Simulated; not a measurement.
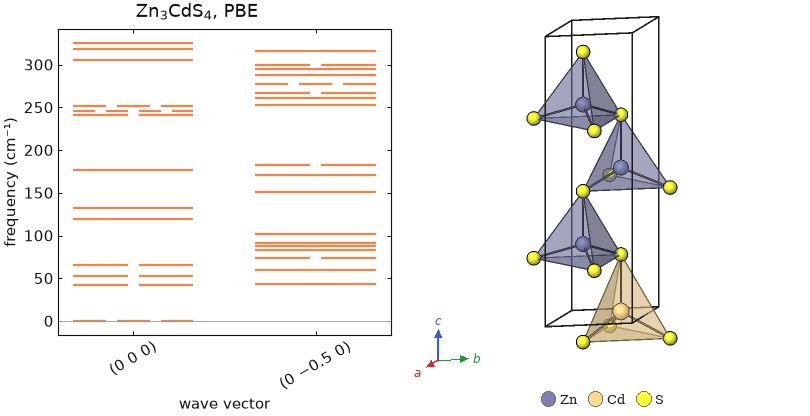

The picture above shows the phonon frequencies at several wave vectors (in fractions of the reciprocal vectors of the given cell) for Zn₃CdS₄, space group P3m1 (No. 156) (cell built by us, not taken from a database). Imaginary frequencies are drawn as negative. The cell is drawn beside the plot.

Structure:
```
CELL_PARAMETERS angstrom
3.91983 0.00000 0.00000
-1.95992 3.39468 0.00000
0.00000 0.00000 12.96054
ATOMIC_POSITIONS crystal
Zn 0.33333 0.66667 0.50267
Zn 0.66667 0.33333 0.26199
Zn 0.66667 0.33333 0.74281
Cd 0.33333 0.66667 0.00641
S 0.33333 0.66667 0.20319
S 0.33333 0.66667 0.68476
S 0.66667 0.33333 0.44407
S 0.66667 0.33333 0.92409
```

Method: harmonic phonon frequencies at the irreducible points of a q mesh with atoms at rest in the given cell, q in fractions of the reciprocal cell vectors, no long-range term at q = 0, imaginary frequencies are negative, the first points where there are many; plane waves with PAW datasets. Level: PBE, no spin polarisation.

- wave cutoff: 420 eV
- k mesh: 12×12×2
- occupations: fixed
- pressure: 0 GPa
- phonon method: linear response
- q mesh: 2×2×1

Q: Is the structure dynamically stable by these modes?

A: No frequency is imaginary, so the structure is stable to these displacements at the wave vectors computed.

Q: Where does the highest mode lie?

A: The highest mode among the wave vectors computed lies at 325.4 cm⁻¹, at (0 0 0) (at the zone centre itself the field of polar modes is left out).

Limits of the calculation: response not fully shown to be converged on the k mesh.

Timing: the PBE phonon run behind this took 16 min of wall time on 4 threads of AMD EPYC 7R43 (Zen 3), with a peak memory of 3.2 GiB. Command: `dft run input.yaml --threads 4 --pin off --max-ram 8192MiB --backend cpu --events-out ev --progress --plain --runs-dir out`. The host was shared, so the time is rough. The program was a development build.
